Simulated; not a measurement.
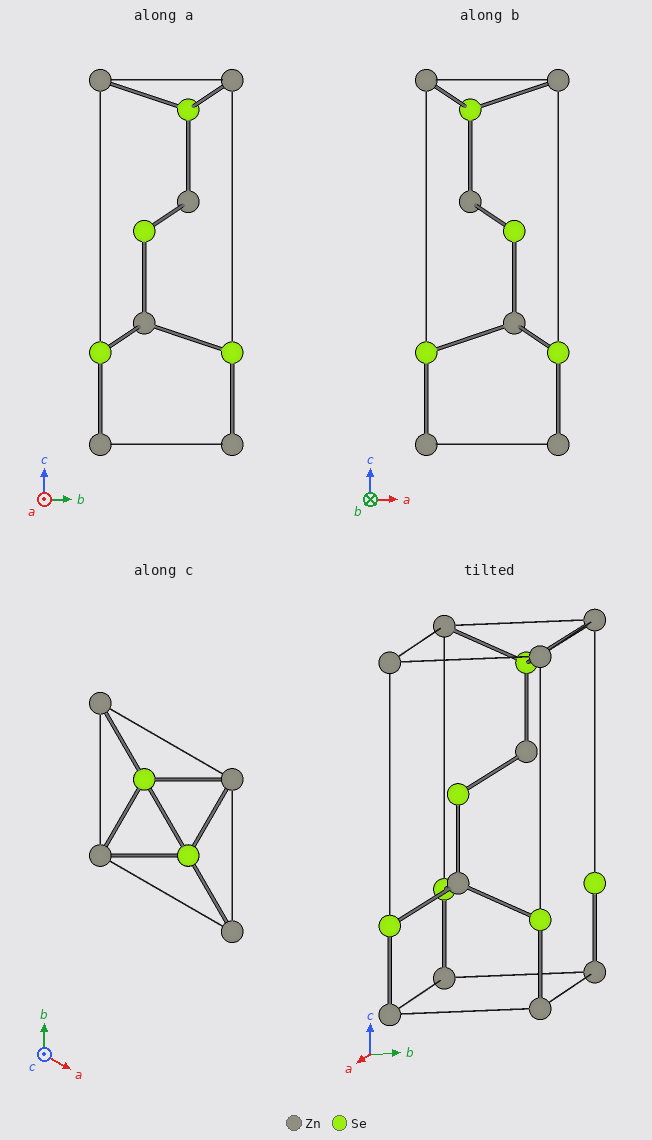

The image is a ball-and-stick drawing of a crystal, viewed along the a axis, along the b axis, along the c axis and slightly off an axis. The wireframe shows the conventional unit cell.

Lattice parameters: a = 4.065 Å, b = 4.065 Å, c = 9.724 Å, α = 90.00°, β = 90.00°, γ = 120.00°. Put a along x and b in the xy plane.

Convert the drawing into a POSCAR file, with free fractional coordinates to two decimals.

```
Zn Se
1.0
     4.065    0.000    0.000
    -2.032    3.520    0.000
     0.000    0.000    9.724
Zn Se
3 3
Direct
  0.3333 0.6667 0.67
  0.00 0.00 0.00
  0.6667 0.3333 0.33
  0.3333 0.6667 0.92
  0.00 0.00 0.25
  0.6667 0.3333 0.58
```

Origin of the cell: a structure type filled with these elements by a generator (whether the compound takes this form wasn't checked). The cell was then strained or its atoms displaced on purpose. It went into a calculation with the program.

Timing: the r2SCAN single point behind this (2 atoms in its input) needed 5 s on 4 threads (processor not recorded). The program was a development build.
